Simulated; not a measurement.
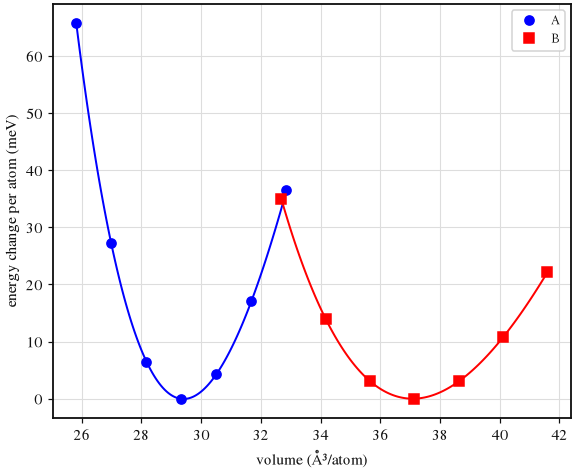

The figure compares two calculations of the energy against volume, each curve from its own zero. The first is for Tl, space group Pm-3m (No. 221).

The cell holds 1 atom.

Calculation: plane-wave DFT, scalar-relativistic PAW made under PBE with cores redone for the functional, no dispersion; the given relaxed cell is scaled uniformly, energy at zero smearing counts from the unscaled cell, pressure at the given Fermi-Dirac smearing is positive in compression. Level: LDA, no spin polarisation.

wave cutoff 420 eV; smearing width 0.1 eV; k mesh 12×12×12.

In the second, the level changes from LDA to RPBE, each curve being scaled from that level's own relaxed cell. The second calculation uses k mesh 11×11×11.

> Which of A and B is the second calculation, and what did the change do?

B. The equilibrium volume rises from 29.41 to 37.08 Å³/atom (+26 %) and the bulk modulus falls from 36.6 to 16.5 GPa (−55 %). As usual, the local density approximation binds more tightly than this gradient-corrected functional.

V0 and the bulk modulus come from third-order Birch–Murnaghan fits.

Run times: 14 timed runs behind this took 0.65 to 1.4 s of wall time each (median 0.92 s), on 2 threads (processor not recorded). The program was a development build.
